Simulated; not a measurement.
# Run report: Pd, geometry relaxation

- system: Pd (Fm-3m, 1 atom in the cell)
- method: DFT, PBE, PAW with the program's default frozen-core files, scalar-relativistic, no spin polarisation

The structure was built on a prototype by a generator; it need not be a known phase. Its volume is 0.59 times that of the source entry. It belongs to a series of runs on one base structure; here: fcc relaxed under pressure, PAW files. Figures and captions count atoms from 1; the log counts them from 0 in places.

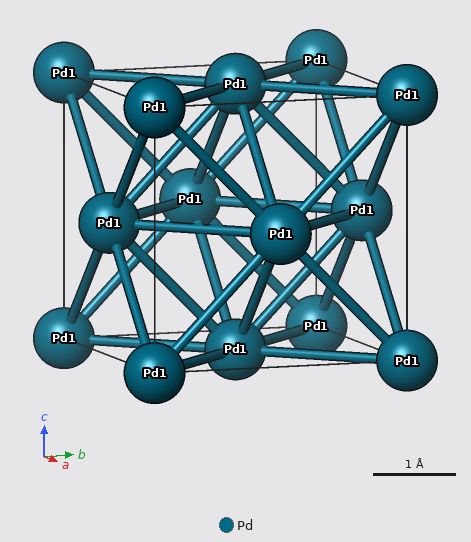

Fig. 1: The input geometry (ball-and-stick view of the cell 4 times as large as that of the calculation, set on its symmetry axes, seen slightly off an axis; atoms are numbered from 1 in the order of the input). Near neighbours in the crystal (not all of them lie inside the picture): Pd has 12 Pd at 2.34 Å.

### Input
```yaml
crystal:
  lattice:
    - [0.0, 1.6546346659, 1.6546346659]
    - [1.6546346659, 0.0, 1.6546346659]
    - [1.6546346659, 1.6546346659, 0.0]
  atoms:
    - { symbol: Pd, position: [0.0, 0.0, 0.0] }
kpoints:
  mp_grid: { grid: [20, 20, 20] }
scf:
  occupations: { method: fermi_dirac, width: 0.05 }
hamiltonian:
  xc: pbe
  pseudopotentials: { kind: paw }
output:
  forces: true
  stress: true
  eigenvalues: true
  write_density: true
  write_potential: true
  elf: true
  volumetric_format: npy
relax:
  f_tol: 0.005
  max_steps: 40
  cell: { p_target: 350.0, stress_tol: 0.175 }
```

Run on 1 thread of Intel Xeon (Granite Rapids), 64 GiB of memory available, shared host.

Launched with:
```bash
dft run input.yaml --threads 1 --pin off --max-ram 3584MiB --backend cpu --events-out ev --progress --plain --runs-dir out
```

### Output
```
Engine: dft, x86_64-unknown-linux-gnu
Pseudopotentials: kind: paw
Pseudopotential: Pd, paw, valence charge 18, recommended cutoff 420 eV (normal), Pd.paw
Functional definition: PBE
  parameter kappa = 0.804
  parameter beta = 0.06672455060314922
  exchange = pbe_x(kappa = kappa, mu = beta*pi^2/3)
  correlation = pbe_c(beta = beta)
Crystal: 1 atoms, lattice volume = 9.060 Å³
Basis set: ecut = 420 eV, 169 PW (Γ), exchange–correlation on 32×32×32 points (8 copies of the dense FFT grid, shifted against one another)
Bands: 13, of which v1, the nominal top of the filled ones, is band 9 counted from 1 (8 counted from 0)
Symmetry: 48 space group operations
Space group: Fm-3m (ITA 225), of the structure as read, at distance tolerance 2.1e-5 Å
k-points: 256 of 8000
Non-local potential: Pd, projectors of the file, l = 0: 2, l = 1: 2, l = 2: 2, l = 3: 1
PAW form: soft (Blöchl's): semilocal exchange-correlation on the pseudo side does not see the compensation charge
PAW one-centre angular grid: Pd, 590 points (default); XC on 64 Gauss nodes
Initial density: superposition of atomic densities (neutral atoms: chi_scale 0, normalization atom), corrected by the library's trained network
Initial wavefunctions: pseudopotential atomic-orbital guess
Functional: x = pbe(κ = 0.804, μ = 0.2195149727645171), c = pbe(β = 0.06672455060314922)
SCF iter   1: F=—  HF=-6968.787860 eV  |F-HF|=—  |Δ(HF+E_count)|=         —  Δρ=6.00e-3  dr2=1.35e-3  ethr=1.77e-3  ⟨swp⟩=5.5  Hψ=18546  notcnv=0
preconditioner: auto → none  [metal: Δε(μ)=0.014 eV  Ē_g=20.401 eV  σ=0.050 eV  W_gap=0.07  n_scr=0 (ndim 8)  ℏωp=39.0 eV  f_vac=0.000  D(μ)=1.03/eV (n_scr^D=14)]
SCF iter   2: F=—  HF=-6968.789091 eV  |F-HF|=—  |Δ(HF+E_count)|=   1.23e-3  Δρ=2.58e-3  dr2=1.43e-4  ethr=7.50e-6  ⟨swp⟩=2.2  Hψ=6857  notcnv=0
SCF iter   3: F=—  HF=-6968.789437 eV  |F-HF|=—  |Δ(HF+E_count)|=   3.46e-4  Δρ=9.65e-4  dr2=5.56e-5  ethr=7.96e-7  ⟨swp⟩=2.3  Hψ=5152  notcnv=0
SCF iter   4: F=—  HF=-6968.789435 eV  |F-HF|=—  |Δ(HF+E_count)|=   2.00e-6  Δρ=8.12e-5  dr2=1.94e-7  ethr=3.09e-7  ⟨swp⟩=2.2  Hψ=4686  notcnv=0
iter 5 did not close the SCF: its close was put off for the readings that it lacked (scf_convergence_deferred on its scf_iter line)
SCF iter   5: F=-6968.789435 eV  HF=-6968.789435 eV  |F-HF|=4.63e-9  |Δ(HF+E_count)|=   4.25e-9  Δρ=1.27e-5  dr2=2.67e-9  ethr=1.08e-9  ⟨swp⟩=2.0  Hψ=4425  notcnv=0
SCF iter   6: F=-6968.789435 eV  HF=-6968.789435 eV  |F-HF|=3.18e-11  |Δ(HF+E_count)|=   5.22e-9  Δρ=1.42e-6  dr2=2.20e-11  ethr=1.48e-11  ⟨swp⟩=4.4  Hψ=16096  notcnv=0
SCF 1 converged in 6 iterations: F = -6968.789435 eV  dr2 = 2.20e-11
  greatest PAW one-centre occupation: 1.000 electrons in one spin orbital (limit 2), on the Pd atom at site 0 (counted from 0), in its partial waves of l = 0
relax step   1: F+E_penalty+E_count = -6968.78943462 eV  Δ(F+E_penalty+E_count) = +0.000e0 eV  max|allowed force component| = 0.000e0 eV/Å  Δτ_max = 0.0000 Å  P = +354.502 GPa  Ω = 9.060 Å³  (6 SCF iters, accepted)
Crystal: 1 atoms, lattice volume = 9.113 Å³
Initial density: handed on by an earlier stage of this run
Initial wavefunctions: those handed on with the density
iter 1 solved again at ethr=5.02e-7 eV; its pass at ethr=3.10e-3 eV (dr2=9.04e-5 eV) is discarded
SCF iter   1: F=—  HF=-6968.905385 eV  |F-HF|=—  |Δ(HF+E_count)|=         —  Δρ=1.25e-3  dr2=7.86e-5  ethr=5.02e-7  ⟨swp⟩=2.3  Hψ=20835  notcnv=0
preconditioner: auto → none  [metal: Δε(μ)=0.012 eV  Ē_g=20.309 eV  σ=0.050 eV  W_gap=0.06  n_scr=0 (ndim 8)  ℏωp=38.9 eV  f_vac=0.000  D(μ)=1.02/eV (n_scr^D=14)]
SCF iter   2: F=—  HF=-6968.905364 eV  |F-HF|=—  |Δ(HF+E_count)|=   2.09e-5  Δρ=2.22e-4  dr2=2.32e-6  ethr=4.37e-7  ⟨swp⟩=2.2  Hψ=5127  notcnv=0
SCF iter   3: F=—  HF=-6968.905364 eV  |F-HF|=—  |Δ(HF+E_count)|=   3.90e-7  Δρ=1.17e-4  dr2=3.51e-7  ethr=5.56e-10  ⟨swp⟩=9.1  Hψ=22607  notcnv=0
SCF iter   4: F=-6968.905365 eV  HF=-6968.905365 eV  |F-HF|=2.25e-8  |Δ(HF+E_count)|=   3.71e-7  Δρ=3.09e-5  dr2=2.48e-8  ethr=5.56e-10  ⟨swp⟩=6.5  Hψ=15165  notcnv=0
SCF 2 converged in 4 iterations: F = -6968.905365 eV  dr2 = 2.48e-8
relax step   2: F+E_penalty+E_count = -6968.90536461 eV  Δ(F+E_penalty+E_count) = -1.159e-1 eV  max|allowed force component| = 0.000e0 eV/Å  Δτ_max = 0.0000 Å  P = +345.434 GPa  Ω = 9.113 Å³  energy of the carried Pulay correction = -1.233e-4 eV  (4 SCF iters, dr2 threshold 1.00e-7 eV, rejected (line search))
Crystal: 1 atoms, lattice volume = 9.086 Å³
iter 1 solved again at ethr=1.19e-7 eV; its pass at ethr=3.10e-3 eV (dr2=2.14e-5 eV) is discarded
SCF iter   1: F=—  HF=-6968.847204 eV  |F-HF|=—  |Δ(HF+E_count)|=         —  Δρ=6.04e-4  dr2=1.87e-5  ethr=1.19e-7  ⟨swp⟩=2.5  Hψ=20815  notcnv=0
preconditioner: auto → none  [metal: Δε(μ)=0.012 eV  Ē_g=20.356 eV  σ=0.050 eV  W_gap=0.06  n_scr=0 (ndim 8)  ℏωp=39.0 eV  f_vac=0.000  D(μ)=1.02/eV (n_scr^D=14)]
SCF iter   2: F=—  HF=-6968.847202 eV  |F-HF|=—  |Δ(HF+E_count)|=   1.44e-6  Δρ=1.01e-4  dr2=5.11e-7  ethr=1.04e-7  ⟨swp⟩=2.2  Hψ=5131  notcnv=0
SCF iter   3: F=—  HF=-6968.847200 eV  |F-HF|=—  |Δ(HF+E_count)|=   2.09e-6  Δρ=5.20e-5  dr2=6.95e-8  ethr=2.84e-9  ⟨swp⟩=2.1  Hψ=4535  notcnv=0
SCF iter   4: F=—  HF=-6968.847200 eV  |F-HF|=—  |Δ(HF+E_count)|=   7.51e-8  Δρ=9.45e-6  dr2=2.33e-9  ethr=3.86e-10  ⟨swp⟩=1.0  Hψ=3328  notcnv=0
SCF iter   5: F=-6968.847200 eV  HF=-6968.847200 eV  |F-HF|=1.09e-11  |Δ(HF+E_count)|=   2.05e-9  Δρ=6.32e-7  dr2=9.99e-12  ethr=1.00e-12  ⟨swp⟩=5.7  Hψ=13684  notcnv=0
SCF 3 converged in 5 iterations: F = -6968.847200 eV  dr2 = 9.99e-12
relax step   3: F+E_penalty+E_count = -6968.84720039 eV  Δ(F+E_penalty+E_count) = -5.777e-2 eV  max|allowed force component| = 0.000e0 eV/Å  Δτ_max = 0.0000 Å  P = +349.984 GPa  Ω = 9.086 Å³  energy of the carried Pulay correction = -6.111e-5 eV  (5 SCF iters, accepted)
Initial wavefunctions: pseudopotential atomic-orbital guess (no wavefunctions were taken with the density)
iter 1 solved again at ethr=4.25e-9 eV; its pass at ethr=3.10e-3 eV (dr2=7.66e-7 eV) is discarded
SCF iter   1: F=—  HF=-6968.847265 eV  |F-HF|=—  |Δ(HF+E_count)|=         —  Δρ=1.75e-5  dr2=4.88e-9  ethr=4.25e-9  ⟨swp⟩=3.6  Hψ=29120  notcnv=0
preconditioner: auto → none  [metal: Δε(μ)=0.012 eV  Ē_g=20.355 eV  σ=0.050 eV  W_gap=0.06  n_scr=0 (ndim 8)  ℏωp=39.0 eV  f_vac=0.000  D(μ)=1.02/eV (n_scr^D=14)]
SCF iter   2: F=—  HF=-6968.847266 eV  |F-HF|=—  |Δ(HF+E_count)|=   1.24e-6  Δρ=8.04e-6  dr2=1.06e-9  ethr=2.71e-11  ⟨swp⟩=2.3  Hψ=5283  notcnv=0
SCF iter   3: F=—  HF=-6968.847266 eV  |F-HF|=—  |Δ(HF+E_count)|=  7.04e-10  Δρ=2.19e-6  dr2=1.36e-10  ethr=5.91e-12  ⟨swp⟩=2.3  Hψ=4296  notcnv=0
SCF iter   4: F=-6968.847266 eV  HF=-6968.847266 eV  |F-HF|=9.09e-13  |Δ(HF+E_count)|=  1.46e-11  Δρ=2.68e-7  dr2=1.40e-12  ethr=1.00e-12  ⟨swp⟩=5.3  Hψ=13003  notcnv=0
SCF 4 converged in 4 iterations: F = -6968.847266 eV  dr2 = 1.40e-12
relax step   4: F+E_penalty+E_count = -6968.84726621 eV  Δ(F+E_penalty+E_count) = -6.581e-5 eV  max|allowed force component| = 0.000e0 eV/Å  Δτ_max = 0.0000 Å  P = +349.975 GPa  Ω = 9.086 Å³  stress off target by 2.47e-2 GPa  SCF on the basis re-selected at this cell (its energy is not comparable with the rows above)  (4 SCF iters)
```

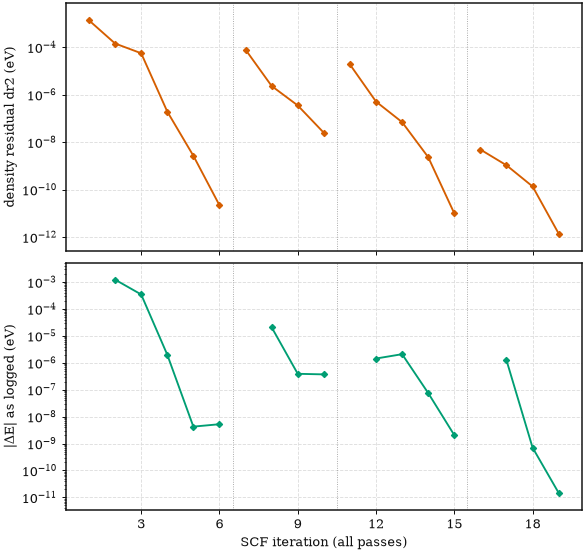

Fig. 2: Convergence of the self-consistent field: density residual dr2 and size of the energy change against the SCF iteration. The dotted lines part the SCF passes of the relaxation: geometry steps, rejected trials and re-solves on a re-selected basis. The passes take 6, 4, 5 and 4 iterations.

```
basis re-selected at this cell: Δ(F+E_penalty+E_count) = -6.581e-5 eV, ΔP = -0.009 GPa vs the last step (what re-selecting the basis moved, of the pressure what is left beyond the Pulay correction that the steps carried, after the strain that the cell walked since its last selection, with what the two solves' SCF thresholds leave and, on support functions, any second-order correction that the steps lacked; it is no measure of the basis error at this ecutwfc). This SCF's stress stands 2.47e-2 GPa from its target on what of the cell is left free (relax.cell.stress_tol is 1.75e-1 GPa) and its largest allowed force component is 0.00e0 eV/Å (relax.f_tol is 5.00e-3 eV/Å): within both
SCF converged after 4 iterations
Free energy (F): -6968.847266 eV
Harris-Foulkes:  -6968.847266 eV  (|F-HF|=9.09e-13)
Internal energy: -6968.838684 eV  (E = F + TS)
E sigma→0 (E₀):  -6968.842975 eV
Entropy (-TS):   -0.008582 eV (-8.582 meV/atom)
Fermi energy:    36.617779 eV
--- Per-component energies (eV) ---
  E_band       = 120.805209
  E_kinetic    = 537.809068
  E_local      = -1055.330640  (includes V_loc(G=0)·N_el)
  E_nonlocal   = 220.008064
  E_hartree    = 487.268682
  E_xc         = -176.180393
  E_vxc        = -221.885474  (∫ρ·V_xc dr)
  E_paw        = -3753.612403  (= ΣΔE_a)
  E_vpaw       = -334.333364  (= ΣTr[D̂ρ^β])
  E_aug_tail   = 0.000181  (compensation charges beyond the density's cutoff)
  E_ewald      = -3228.801244
  E_smearing   = -0.008582  (= −TS)
  E_closure    = 0.000000  (closes the sum)
  Σ components = -6968.847266   (vs F -6968.847266, Δ=0.00e0)
--- Forces (eV/Å), atoms counted from 1 ---
  atom   1  Pd     0.00000000    -0.00000000     0.00000000
  max |Σ_I F_I| component: 4.72e-32 eV/Å
--- Stress (GPa, compression-positive) ---
      349.975264       0.000000       0.000000
        0.000000     349.975264      -0.000000
        0.000000      -0.000000     349.975264
  P = ⅓ Tr σ = 349.9753 GPa (3499.753 kbar)
--- Band table (eV; the first three rows and the last of 256) ---
  k-point 0: bands = ["-49.8626", "-14.4565", "-14.4565", "-14.4565", "25.2471", "30.4895", "30.4895", "30.4895", "33.9771", "33.9771", "52.2248", "59.7543", "59.7543"]
  k-point 1: bands = ["-49.8522", "-14.5123", "-14.4635", "-14.4635", "25.3955", "30.4126", "30.5540", "30.5540", "33.9324", "33.9324", "52.4794", "59.1500", "59.9950"]
  k-point 2: bands = ["-49.8219", "-14.6729", "-14.4836", "-14.4836", "25.8131", "30.2242", "30.7276", "30.7276", "33.8266", "33.8266", "53.1910", "57.8125", "60.7010"]
  k-point 255: bands = ["-49.2809", "-15.8533", "-15.8533", "-15.2564", "27.4122", "29.5781", "29.5781", "33.5066", "37.3852", "49.2936", "49.2936", "51.5474", "52.9853"]
--- Relaxed structure (3 steps of the walk, 2 accepted, 1 SCFs on fresh bases) ---
  F+E_penalty+E_count = -6968.84726621 eV   max|allowed force component| = 0.000e0 eV/Å   (the final SCF, on the basis selected at the relaxed cell)
  cell:  # Å, volume = 9.0865 Å³
    - [3.057223219737354e-34, 1.6562343294363147, 1.6562343294363147]
    - [1.6562343294363147, 0.0, 1.6562343294363147]
    - [1.6562343294363147, 1.6562343294363147, 1.6559959106910668e-34]
  atoms:
    - { symbol: Pd, position: [0.0, 0.0, 0.0] }
```

### File v_z.tsv
```
# z_ang	v_es[eV]	v_tot[eV]
# format = dft-planar-average/11
# xc	pbe
# density_cutoff_ev	1680
# datasets	Pd=:simpson_from_first_knot:soft
# lattice	0.000000000	1.656234329	1.656234329
# lattice	1.656234329	0.000000000	1.656234329
# lattice	1.656234329	1.656234329	0.000000000
# sites	1
# site	46	0.000000000	0.000000000	0.000000000
0.000000	7.567779e0	-1.085896e1
0.146392	8.420058e0	-9.860984e0
0.292784	1.076777e1	-7.077278e0
0.439175	1.411805e1	-3.024546e0
0.585567	1.795159e1	1.725354e0
0.731959	2.188668e1	6.688973e0
0.878351	2.554826e1	1.134059e1
1.024743	2.835175e1	1.491767e1
1.171135	2.946080e1	1.633462e1
1.317526	2.835175e1	1.491767e1
1.463918	2.554826e1	1.134059e1
1.610310	2.188668e1	6.688973e0
1.756702	1.795159e1	1.725354e0
1.903094	1.411805e1	-3.024546e0
2.049485	1.076777e1	-7.077278e0
2.195877	8.420058e0	-9.860984e0
```

### Trajectory as extended XYZ (Å, eV, eV/Å), 4 frames, from step=1 to step=4
```
1
Lattice="0.0000 1.6546 1.6546 1.6546 0.0000 1.6546 1.6546 1.6546 0.0000" Properties=species:S:1:pos:R:3:forces:R:3 step=1 energy=-6968.78943 pressure_GPa=354.50
Pd    0.0000    0.0000    0.0000    0.0000   0.0000   0.0000
1
Lattice="0.0000 1.6579 1.6579 1.6579 0.0000 1.6579 1.6579 1.6579 0.0000" Properties=species:S:1:pos:R:3:forces:R:3 step=2 energy=-6968.90536 pressure_GPa=345.43 accepted=F
Pd    0.0000    0.0000    0.0000    0.0000   0.0000   0.0000
1
Lattice="0.0000 1.6562 1.6562 1.6562 0.0000 1.6562 1.6562 1.6562 0.0000" Properties=species:S:1:pos:R:3:forces:R:3 step=3 energy=-6968.84720 pressure_GPa=349.98
Pd    0.0000    0.0000    0.0000    0.0000   0.0000   0.0000
1
Lattice="0.0000 1.6562 1.6562 1.6562 0.0000 1.6562 1.6562 1.6562 0.0000" Properties=species:S:1:pos:R:3:forces:R:3 step=4 energy=-6968.84727 pressure_GPa=349.98
Pd    0.0000    0.0000    0.0000    0.0000   0.0000   0.0000
```

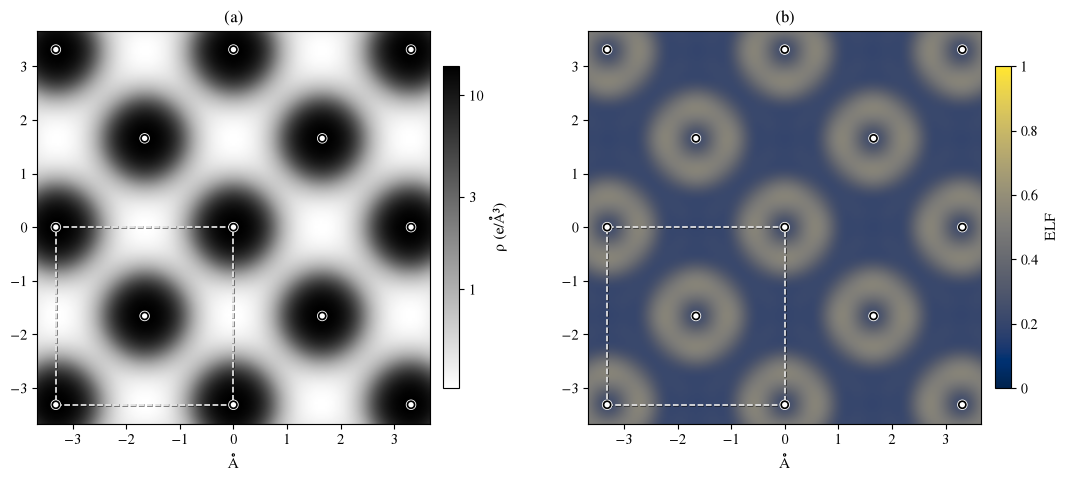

Fig. 3: (a) valence electron density; (b) ELF on the (001) plane of the conventional cell. Circles mark the nuclei in the plane (Pd). Pd–Pd (2.34 Å): ρ at the midpoint is about 0.69 e/Å³; the ELF is about 0.20 at the midpoint (no shared electron pair). Away from the nuclei the density in this plane falls to 0.31 e/Å³ at its lowest. The strong features right at Pd lie inside the PAW spheres (semicore, d or f shells) and say nothing about bonding. In a PAW calculation such maps are meaningful between the atoms, not at the nuclei.

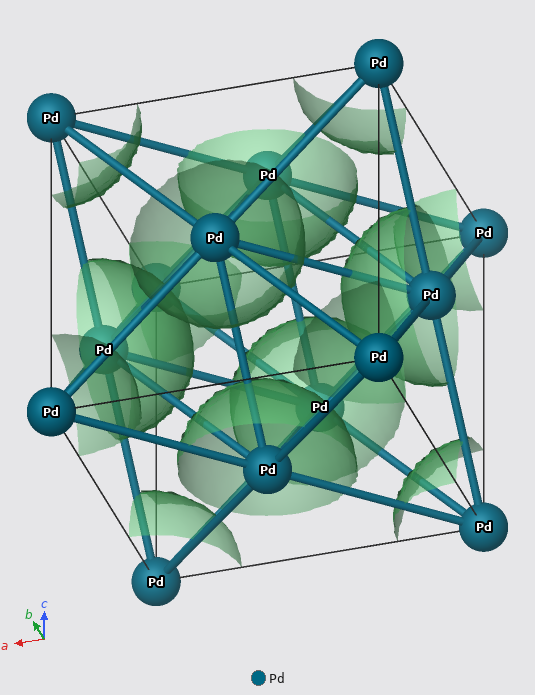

Fig. 4: Isosurface of the valence charge density (pseudo) at 1.5 e/Å³ (green), seen at an oblique angle. Sticks mark near contacts. The outline is the cell set on symmetry axes. At this value the density breaks into separate islands; it holds about 75 % of the electrons treated as valence (semicore included). It is pinched off along the Pd–Pd (2.34 Å) contacts. On the grid the lowest density along these lines, outside the cores, is 0.69 e/Å³ (Pd–Pd, 2.34 Å).

### Results in brief

- outcome: converged
- space group (tolerance 0.01 Å): Fm-3m (225)
- electrons treated: 18
- free energy: −6968.8473 eV
- Fermi energy: 36.618 eV
- pressure: 349.98 GPa
- final volume: 9.09 Å³
- largest force (length of the vector) at the end: under 0.001 eV/Å
- final cell: a = 2.342 Å, b = 2.342 Å, c = 2.342 Å, α = 60.00°, β = 60.00°, γ = 60.00°
- wall time: 4.9 s
- peak memory: 0.36 GiB

### Remarks

The cell was relaxed to the target pressure of the input; what is minimised is then the enthalpy E + pV.
